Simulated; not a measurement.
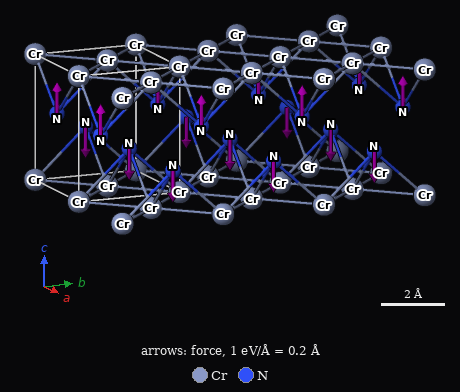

Starting geometry of a crystal of CrN (a generated structure, set up in P4/nmm) (coarse preliminary run) with the computed forces as purple arrows. The picture is a ball-and-stick view of the cell of the calculation, repeated 2 × 3 × 1 with one cell outlined, seen slightly off an axis.

Theory: DFT PBE, scalar-relativistic, plane waves, PAW.

Input file:
```yaml
crystal:
  lattice:
    - [3.51635667, 0.0, 0.0]
    - [0.0, 3.51635667, 0.0]
    - [0.0, 0.0, 4.12451409]
  atoms:
    - { symbol: Cr, position: [0.0, 0.0, 0.0], spin: 3.0 }
    - { symbol: Cr, position: [0.5, 0.5, 0.0], spin: 3.0 }
    - { symbol: "N", position: [0.5, 0.0, 0.61441733] }
    - { symbol: "N", position: [0.0, 0.5, 0.38558267] }
basis:
  ecutwfc: 420
kpoints:
  mp_grid: { grid: [6, 6, 4] }
hamiltonian:
  xc: pbe
scf:
  occupations: { method: gaussian, width: 0.1 }
  lower_state_search: "off"
output:
  forces: true
  stress: true
  eigenvalues: true
  populations: true
magnetization:
  spin_polarized: true
relax:
  adjacent_minimum: "off"
  f_tol: 0.04
  max_steps: 70
  cell: { stress_tol: 0.4 }
```

Command:
```bash
dft run input.yaml --threads 1 --pin off --max-ram 2560MiB --backend cpu --events-out ev --progress --plain --runs-dir out
```

### What follows when this structure is relaxed?

It isn't relaxed: the largest force vector, on N atoms, is 5.36 eV/Å. The atoms end up moving mostly along the starting forces (cosine between the two patterns 1.00). Over 10 accepted moves (13 points after the start) the energy falls by 1712 meV per atom. Largest force component: 5.4 eV/Å at the start, 0.0094 eV/Å at the end. The pressure goes from −39.14 to 0.04 GPa. The line search rejected the trial steps at points 8, 10 of the run, counted from 0. At 1 point the geometry stayed and the basis and grid were re-selected for the new cell (energy shift of 0.1 meV per atom at most each time). The largest moves relative to the cell, 0.91 Å, are those of N3 and N4. N4 goes along −c. Cr stays in place. The drawn cell changes as follows: a = b 3.516 → 3.573 Å (+1.6 %), c 4.125 → 3.947 Å (−4.3 %); the volume changes by −1.2 %. Some distances before and after: Cr1–N3 2.371 → 1.889 Å, Cr1–Cr2 2.486 → 2.526 Å. Among the angles between lasting bonds that change: Cr1–N4–Cr1 95.7° → 142.0°, Cr1–N4–Cr2 63.3° → 83.9°. The space group stays P4/nmm (No. 129). The program noted that the starting moments weren't kept. The run may lie on a higher electronic state than the lowest, so the end point isn't shown to be the ground-state structure. Cost: 3.1 min on 1 thread of AMD EPYC 7R43 64-Core Processor (Zen 3) (shared host), peak memory 0.38 GiB.

Limits of the set-up: the k-point mesh may be coarse for a cell with partly filled bands.
